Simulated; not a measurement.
Here is a crystal structure:

```
V
1.0
     2.95840    0.00000    0.00000
     0.00000    2.95840    0.00000
     0.00000    0.00000    2.95840
V
2
Direct
  0.00000 0.00000 0.00000
  0.50000 0.50000 0.50000
```

Q: Before looking at a picture, describe the arrangement of atoms.

A: The element is vanadium. Symmetry: Im-3m (No. 229), body-centred cubic lattice. The structure type is body-centred cubic (W type). The cell holds two atoms. V bonds to eight V in a cubic arrangement at 2.56 Å. Some metal-metal contacts may not be counted. The bonds build a three-dimensional framework.

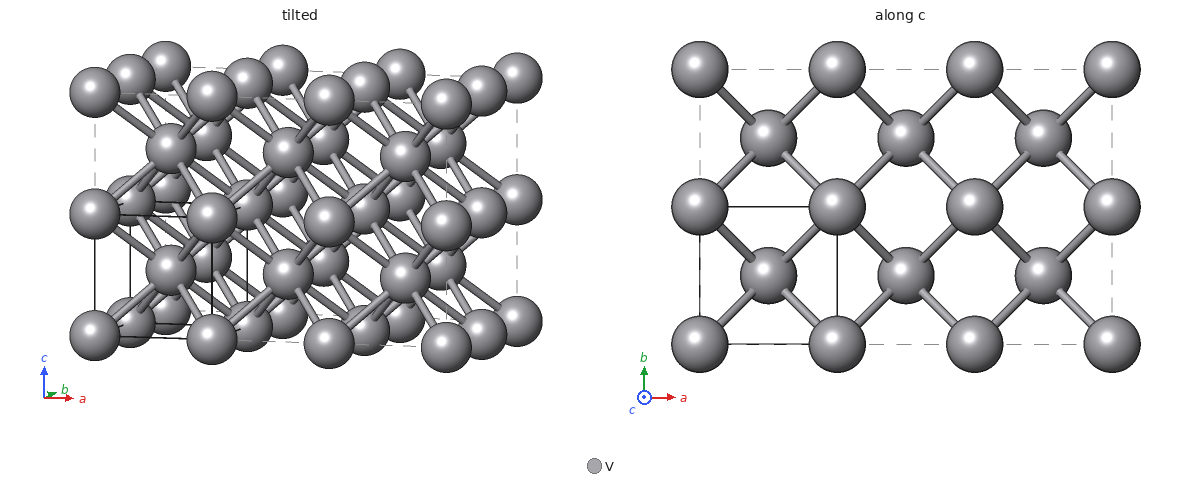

We look at a ball-and-stick model of the crystal slightly off an axis and along the c axis. 3×2×2 cells are drawn; the solid outline is the conventional unit cell. Colours: vanadium grey.

The cell started as the standard structure of this element. Earlier steps of the study may have refined or changed the cell and positions. An electronic-structure calculation with the program was run on it.

Timing: the PBEsol single point behind this took 2.1 s of wall time on 4 threads (processor not recorded). The program was a development build.
